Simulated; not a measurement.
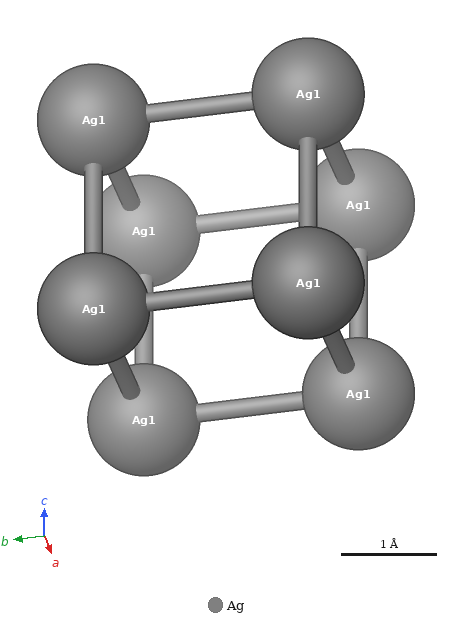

The structure as given in the input (ball-and-stick view of the cell of the calculation, seen at an oblique angle; atoms are numbered from 1 in the order of the input).

# Single-point calculation, with input and output: Ag

Ag (1 atom in the cell), computed with DFT, PBE, PAW with the program's default frozen-core files, scalar-relativistic, no spin polarisation.

Its volume is 0.60 times that of the source entry. It belongs to a series of runs on one base structure; here: volume scaled by 0.6, PAW files. Figures and captions count atoms from 1; the log counts them from 0 in places.

## Output
```
Engine: dft, aarch64-unknown-linux-gnu
Pseudopotentials: kind: paw
Pseudopotential: Ag, paw, valence charge 19, recommended cutoff 420 eV (normal), Ag.paw
Functional definition: PBE
  parameter kappa = 0.804
  parameter beta = 0.06672455060314922
  exchange = pbe_x(kappa = kappa, mu = beta*pi^2/3)
  correlation = pbe_c(beta = beta)
Crystal: 1 atoms, lattice volume = 12.493 Å³
Basis set: ecut = 420 eV, 251 PW (Γ), exchange–correlation on 32×32×32 points (8 copies of the dense FFT grid, shifted against one another)
Bands: 14, of which v1, the nominal top of the filled ones, is band 10 counted from 1 (9 counted from 0)
Symmetry: 48 space group operations
Space group: Pm-3m (ITA 221), of the structure as read, at distance tolerance 2.3e-5 Å
k-points: 165 of 4096
Non-local potential: Ag, projectors of the file, l = 0: 3, l = 1: 2, l = 2: 2, l = 3: 1
PAW form: soft (Blöchl's): semilocal exchange-correlation on the pseudo side does not see the compensation charge
PAW one-centre angular grid: Ag, 590 points (default); XC on 64 Gauss nodes
Initial density: superposition of atomic densities (neutral atoms: chi_scale 0, normalization atom), corrected by the library's trained network
Initial wavefunctions: pseudopotential atomic-orbital guess
Functional: x = pbe(κ = 0.804, μ = 0.2195149727645171), c = pbe(β = 0.06672455060314922)
SCF iter   1: F=—  HF=-7588.076587 eV  |F-HF|=—  |Δ(HF+E_count)|=         —  Δρ=2.76e-3  dr2=2.02e-4  ethr=1.77e-3  ⟨swp⟩=4.9  Hψ=11736  notcnv=0
preconditioner: auto → none  [insulator: Δε(μ)=0.376 eV  Ē_g=20.433 eV  σ=0.080 eV  W_gap=0.71  n_scr=6 (ndim 8)  ℏωp=34.8 eV  f_vac=0.000  D(μ)=0.12/eV (n_scr^D=0)  ε∞_Penn≈3.9]
SCF iter   2: F=—  HF=-7588.075807 eV  |F-HF|=—  |Δ(HF+E_count)|=   7.79e-4  Δρ=1.51e-3  dr2=8.67e-5  ethr=1.06e-6  ⟨swp⟩=2.1  Hψ=4513  notcnv=0
SCF iter   3: F=—  HF=-7588.075572 eV  |F-HF|=—  |Δ(HF+E_count)|=   2.35e-4  Δρ=1.00e-3  dr2=9.10e-5  ethr=4.56e-7  ⟨swp⟩=2.3  Hψ=3590  notcnv=0
SCF iter   4: F=—  HF=-7588.075542 eV  |F-HF|=—  |Δ(HF+E_count)|=   3.03e-5  Δρ=2.55e-4  dr2=6.67e-6  ethr=4.56e-7  ⟨swp⟩=2.7  Hψ=3638  notcnv=0
SCF iter   5: F=—  HF=-7588.075539 eV  |F-HF|=—  |Δ(HF+E_count)|=   2.24e-6  Δρ=3.66e-5  dr2=1.30e-7  ethr=3.51e-8  ⟨swp⟩=2.4  Hψ=3353  notcnv=0
SCF iter   6: F=-7588.075539 eV  HF=-7588.075539 eV  |F-HF|=1.06e-9  |Δ(HF+E_count)|=   2.24e-8  Δρ=3.40e-6  dr2=1.27e-9  ethr=5.26e-10  ⟨swp⟩=7.3  Hψ=11738  notcnv=0
SCF 1 converged in 6 iterations: F = -7588.075539 eV  dr2 = 1.27e-9
  greatest PAW one-centre occupation: 1.000 electrons in one spin orbital (limit 2), on the Ag atom at site 0 (counted from 0), in its partial waves of l = 0
SCF converged after 6 iterations
Free energy (F): -7588.075539 eV
Harris-Foulkes:  -7588.075539 eV  (|F-HF|=1.06e-9)
Internal energy: -7588.072828 eV  (E = F + TS)
E sigma→0 (E₀):  -7588.074184 eV
Entropy (-TS):   -0.002712 eV (-2.712 meV/atom)
Fermi energy:    25.659786 eV
--- Per-component energies (eV) ---
  E_band       = -99.488116
  E_kinetic    = 539.484766
  E_local      = -1809.275600  (includes V_loc(G=0)·N_el)
  E_nonlocal   = 80.206638
  E_hartree    = 871.998427
  E_xc         = -189.136465
  E_vxc        = -240.808119  (∫ρ·V_xc dr)
  E_paw        = -3903.159728  (= ΣΔE_a)
  E_vpaw       = -413.095109  (= ΣTr[D̂ρ^β])
  E_aug_tail   = 0.000332  (compensation charges beyond the density's cutoff)
  E_ewald      = -3178.191198
  E_smearing   = -0.002712  (= −TS)
  E_closure    = 0.000000  (closes the sum)
  Σ components = -7588.075539   (vs F -7588.075539, Δ=0.00e0)
--- Forces (eV/Å), atoms counted from 1 ---
  atom   1  Ag     0.00000000    -0.00000000    -0.00000000
  max |Σ_I F_I| component: 5.03e-32 eV/Å
--- Stress (GPa, compression-positive) ---
      142.373406       0.000000       0.000000
        0.000000     142.373406       0.000000
        0.000000       0.000000     142.373406
  P = ⅓ Tr σ = 142.3734 GPa (1423.734 kbar)
--- Band table (eV; the first three rows and the last of 165) ---
  k-point 0: bands = ["-67.4440", "-30.4770", "-30.4770", "-30.4770", "15.5722", "16.3351", "16.3351", "22.9597", "22.9597", "22.9597", "43.3081", "43.3081", "43.3081", "51.3569"]
  k-point 1: bands = ["-67.4399", "-30.5130", "-30.4740", "-30.4740", "15.7015", "16.3598", "16.4635", "22.8540", "22.8540", "22.9681", "42.3636", "43.5341", "43.5341", "50.7286"]
  k-point 2: bands = ["-67.4279", "-30.6147", "-30.4656", "-30.4656", "16.0094", "16.4309", "16.9106", "22.5621", "22.5621", "22.9921", "40.3469", "44.1810", "44.1810", "49.3736"]
  k-point 164: bands = ["-67.1230", "-31.1671", "-31.1671", "-31.1671", "17.1730", "17.1730", "17.1730", "24.8639", "24.8639", "35.1304", "38.0825", "38.0825", "38.0825", "45.2832"]
--- Löwdin populations: 1 site ---
  site symbol       q [e]
     0     Ag     18.8350
  spilling = 0.008684 (of n_electrons = 19.000000)
```

## File populations.tsv
```
# site	symbol	l	j	q
# orbitals = lowdin
# n_electrons = 19.000000
# spilling = 0.008684
0	Ag	0_4S	-	1.978272
0	Ag	0_5S	-	1.016180
0	Ag	1_4P	-	5.993639
0	Ag	2_4D	-	9.846923
```

## File rho_z.tsv
```
# z_ang	rho[e/angstrom^3]
# format = dft-planar-average/11
# lattice	2.320351919	0.000000000	0.000000000
# lattice	0.000000000	2.320351919	0.000000000
# lattice	0.000000000	0.000000000	2.320351919
# sites	1
# site	47	0.000000000	0.000000000	0.000000000
0.000000	3.527343e0
0.145022	3.281388e0
0.290044	2.641711e0
0.435066	1.843935e0
0.580088	1.134161e0
0.725110	6.537757e-1
0.870132	4.055385e-1
1.015154	3.043804e-1
1.160176	2.767928e-1
1.305198	3.043804e-1
1.450220	4.055385e-1
1.595242	6.537757e-1
1.740264	1.134161e0
1.885286	1.843935e0
2.030308	2.641711e0
2.175330	3.281388e0
```

## File v_z.tsv
```
# z_ang	v_es[eV]	v_tot[eV]
# format = dft-planar-average/11
# xc	pbe
# density_cutoff_ev	1680
# datasets	Ag=:simpson_from_first_knot:soft
# lattice	2.320351919	0.000000000	0.000000000
# lattice	0.000000000	2.320351919	0.000000000
# lattice	0.000000000	0.000000000	2.320351919
# sites	1
# site	47	0.000000000	0.000000000	0.000000000
0.000000	6.852889e0	-1.057599e1
0.145022	7.439009e0	-9.737068e0
0.290044	9.148739e0	-7.250775e0
0.435066	1.180867e1	-3.438662e0
0.580088	1.511416e1	1.304546e0
0.725110	1.861757e1	6.279112e0
0.870132	2.176649e1	1.071900e1
1.015154	2.384684e1	1.346920e1
1.160176	2.448947e1	1.415258e1
1.305198	2.384684e1	1.346920e1
1.450220	2.176649e1	1.071900e1
1.595242	1.861757e1	6.279112e0
1.740264	1.511416e1	1.304546e0
1.885286	1.180867e1	-3.438662e0
2.030308	9.148739e0	-7.250775e0
2.175330	7.439009e0	-9.737068e0
```

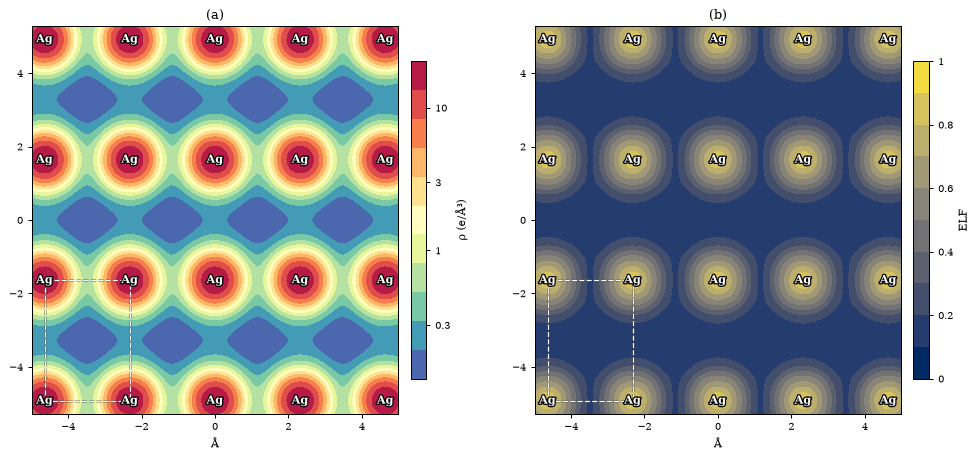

(a) valence pseudo-density; (b) ELF on the (110) plane of the conventional cell. The section cuts through Ag sites. Ag–Ag (2.32 Å): the density is about 0.64 e/Å³ at the midpoint; the ELF is about 0.20 at the midpoint; no shared electron pair. Away from the nuclei the density in this plane falls to 0.13 e/Å³ at its lowest. The strong features right at Ag lie inside the PAW spheres (semicore, d or f shells) and say nothing about bonding. The fields are those of the smooth PAW valence density.

The run was set up as follows.

## Input
```yaml
crystal:
  lattice:
    - [2.3203519192, 0.0, 0.0]
    - [0.0, 2.3203519192, 0.0]
    - [0.0, 0.0, 2.3203519192]
  atoms:
    - { symbol: Ag, position: [0.0, 0.0, 0.0] }
kpoints:
  mp_grid: { grid: [16, 16, 16] }
scf:
  occupations: { method: fermi_dirac, width: 0.08 }
hamiltonian:
  xc: pbe
  pseudopotentials: { kind: paw }
output:
  forces: true
  stress: true
  eigenvalues: true
  populations: true
  write_density: true
  write_potential: true
  elf: true
  volumetric_format: npy
```

Command:
```bash
dft run input.yaml --threads 1 --pin off --max-ram 2048MiB --backend cpu --events-out ev --progress --plain --runs-dir out
```

## Key numbers

```json
{"quantity": "outcome", "value": "converged"}
{"quantity": "space group (tolerance 0.01 Å)", "value": "Pm-3m (221)"}
{"quantity": "electrons treated", "value": "19"}
{"quantity": "free energy", "value": "−7588.0755 eV"}
{"quantity": "Fermi energy", "value": "25.660 eV"}
{"quantity": "pressure", "value": "142.37 GPa"}
{"quantity": "largest force (length of the vector)", "value": "under 0.001 eV/Å"}
{"quantity": "hardware", "value": "1 thread of Arm Neoverse V1, 24 GiB of memory available, shared host"}
{"quantity": "wall time", "value": "2.3 s"}
{"quantity": "peak memory", "value": "0.28 GiB"}
```

The cell is under a pressure of 142 GPa at this level, so it is not at its volume of zero pressure.
